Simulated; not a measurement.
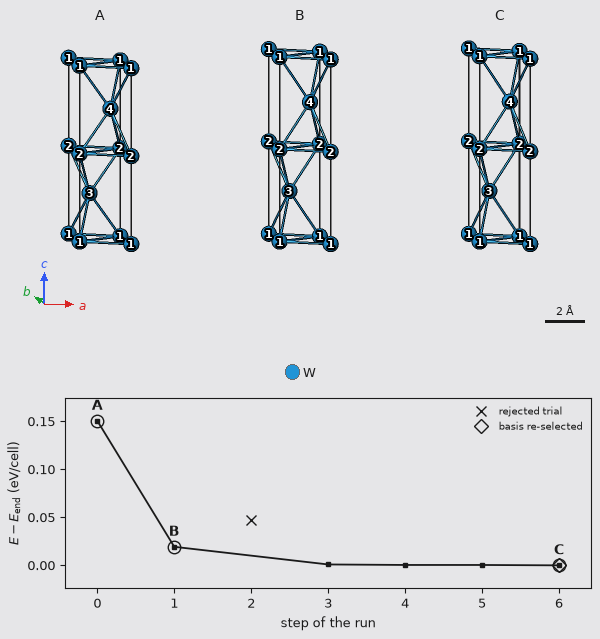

Frames of a relaxation of crystalline W (a generated structure, set up in P6_3/mmc), marked on the history of the run. A ball-and-stick model of the cell of the calculation, seen slightly off an axis.

Phase: dhcp.

Computed with DFT, PBEsol, plane waves (420 eV) with PAW, scalar-relativistic.

Input file:
```yaml
crystal:
  lattice:
    - [2.8194054199, 0.0, 0.0]
    - [-1.40970271, 2.4416767172, 0.0]
    - [0.0, 0.0, 9.2081781015]
  atoms:
    - { symbol: W, position: [0.0, 0.0, 0.0] }
    - { symbol: W, position: [0.0, 0.0, 0.5] }
    - { symbol: W, position: [0.3333333333, 0.6666666667, 0.25] }
    - { symbol: W, position: [0.6666666667, 0.3333333333, 0.75] }
hamiltonian:
  xc: pbesol
  pseudopotentials:
    kind: paw
    paw:
      W: "pseudopotentials/W.paw"
basis:
  ecutwfc: 420
  fft_grid_basis: typed
kpoints:
  mp_grid: { grid: [13, 13, 4], shift: [0, 0, 0] }
magnetization:
  spin_polarized: false
scf:
  occupations: { method: fermi_dirac, width: 0.1 }
relax:
  max_steps: 60
  f_tol: 0.01
  cell: {}
output:
  write_density: true
  write_potential: true
  elf: true
  volumetric_format: npy
```

Command:
```bash
dft run input.yaml --threads 2 --pin off --max-ram 5120MiB --backend cpu --events-out ev --progress --plain --runs-dir out
```

What happens along the run?

Over 4 accepted moves (6 points after the start) the energy falls by 0.151 eV per cell of the calculation. All forces vanish by symmetry, so only the cell relaxes. The pressure goes from 2.08 to 0.00 GPa. The line search rejected the trial step at point 2 of the run, counted from 0. At 1 point the geometry stayed and the basis and grid were re-selected for the new cell (energy shift of 0.4 meV per cell of the calculation at most each time). No atom moves by more than 0.005 Å relative to the cell. Cell: a = b 2.819 → 2.762 Å (−2.0 %), c 9.208 → 9.705 Å (+5.4 %). Volume +1.1 %. Near-neighbour distances that change, for instance: W1–W3 2.819 → 2.903 Å, W1–W1 2.819 → 2.762 Å. The space group stays P6_3/mmc (No. 194). The program noted that a PAW file was made for another functional than the run's. Energy changes below include the shifts from bases selected anew. From step 0 to 1: volume +2.5 %, energy −0.131 eV per cell of the calculation. From step 1 to 6: volume −1.3 %, energy −19.3 meV per cell of the calculation.

```csv
step,"E − E(0), meV/atom","pressure, GPa","volume, Å³/atom",note
0,0.00,2.08,15.847,
1,-32.81,-4.22,16.238,
2,-25.87,2.51,15.964,rejected
3,-37.40,0.22,16.007,
4,-37.53,-0.03,16.028,
5,-37.54,0.00,16.026,
6,-37.64,0.00,16.026,"same geometry, new basis"
```

Cost: the PBEsol relaxation behind this (4 atoms in its input) took 12 s of wall time on 2 threads of Intel Xeon 6975P-C (Granite Rapids). The host was shared with other jobs. The program was a development build.
